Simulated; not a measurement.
```
Gd Tl
1.0
     4.80816    0.00000    0.00000
     0.00000    4.80816    0.00000
     0.00000    0.00000    4.80816
Gd Tl
1 3
Cartesian
  0.0000 0.0000 0.0000
  0.0000 2.4041 2.4041
  2.4041 2.4041 0.0000
  2.4041 0.0000 2.4041
```

Space group Pm-3m; a generated structure, not necessarily the stable one; built by placing these elements on a known structure type; spin-polarised.

Computed with an electronic-structure code, DFT PBE, scalar-relativistic, plane waves, PAW.

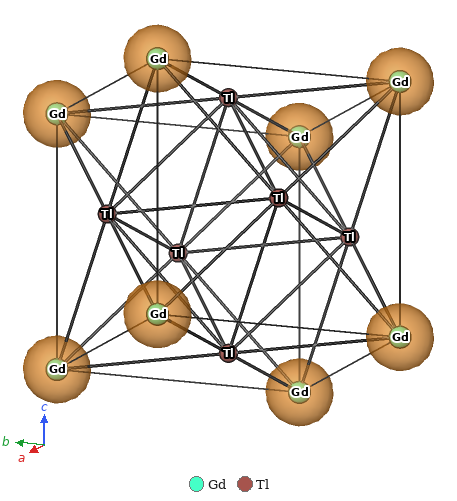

GdTl₃. Isosurfaces of the spin density (up minus down) at +2 (orange) and −2 e/Å³ (purple), seen at an oblique angle. Sticks mark near contacts.

Core electrons are frozen (PAW), and the valence fields are smoothed inside the atomic spheres.

### Which atoms carry the moments, and with what signs?

The largest spin moments sit on Gd: +7.0 μB in one cell of 4 atoms: parallel main moments, as the calculation's own cell holds one site of this kind. The cell of the calculation (4 atoms) carries 7.0 μB of net spin moment. Only one sign reaches the isovalue.

The PBE cell relaxation behind this (4 atoms in its input) needed 18 s (wall time) on 8 threads of Arm Neoverse V1, with a peak memory of 0.71 GiB. Command: `dft run input.yaml --threads 8 --pin off --max-ram 14336MiB --backend cpu --events-out ev --progress --plain --runs-dir out`. The host was shared, and the program was a development build.
